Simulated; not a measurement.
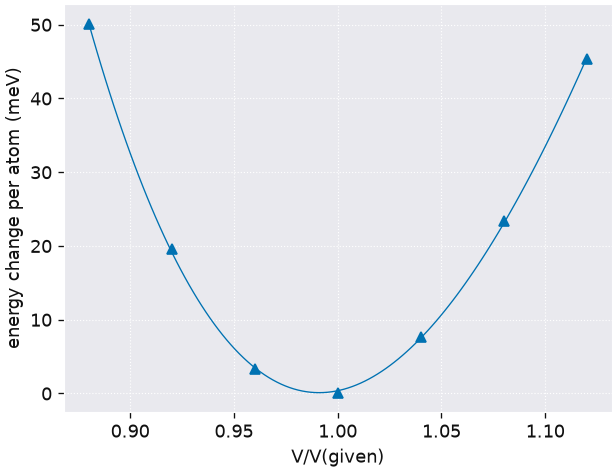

The picture above shows the energy change per atom against V/V(given) for Zr, space group Fd-3m (No. 227).

Starting cell:
```xyz
2
Lattice="0.0000 3.1740 3.1740 3.1740 0.0000 3.1740 3.1740 3.1740 0.0000" Properties=species:S:1:pos:R:3 pbc="T T T"
Zr    0.7935    0.7935    0.7935
Zr    5.5545    5.5545    5.5545
```

Computed with an electronic-structure code: plane-wave DFT, scalar-relativistic PAW made under PBE with cores redone for the functional, no dispersion; the given relaxed cell is scaled uniformly, energy at zero smearing counts from the unscaled cell, pressure at the given Fermi-Dirac smearing is positive in compression. Level: revPBE, no spin polarisation.

wave cutoff 420 eV; smearing width 0.1 eV; k mesh 10×10×10.

V(given) is 31.98 Å³/atom.

From this curve and the settings, what does the calculation give for the pressure at the same points?

The pressure falls from 4.96 GPa at V/V(given) 0.88 to −2.62 GPa at 1.12, and changes sign near 1.00.

```
V/V(given)  pressure (GPa)
      0.88            4.96
      0.92            3.05
      0.96            1.41
      1.00            0.01
      1.04           -1.11
      1.08           -1.97
      1.12           -2.62
```

Timing: 7 timed runs behind this (revPBE equation of state; inputs of 2 atoms) needed 0.87 to 1.3 s of wall time each (median 1 s), on 2 threads of Intel Xeon Platinum 8488C (Sapphire Rapids). Launch command: `dft run input.yaml --threads 2 --pin off --max-ram 5120MiB --backend cpu --events-out ev --progress --plain --runs-dir out`. The hosts were shared, so the times are rough. The program was a development build.
